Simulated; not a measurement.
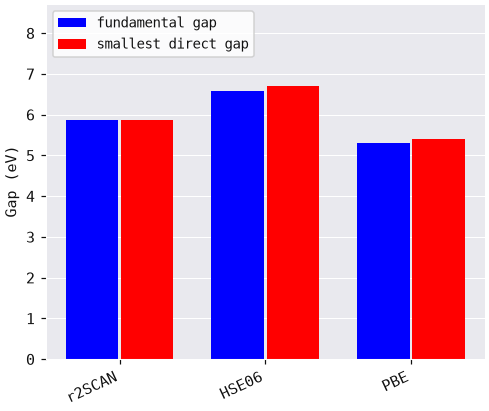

Gaps of SrCl2, space group I4/mmm, 3 atoms in the cell, fluorite type, epitaxial (xy) strain −2.5%, at several levels of theory on one cell (plane waves and PAW; edges over the mesh and the special points).

> How does the gap depend on the level, and does its kind change?

In rising order: PBE 5.29 eV, r2SCAN 5.86 eV and HSE06 6.58 eV. It is direct in r2SCAN and indirect in the others.

Cost: 3 timed runs behind this (inputs of 3 atoms) took 0.96 to 17 s of wall time each, on 4 threads of Arm Neoverse V2. The hosts were shared, so the times are rough. The program was a development build.
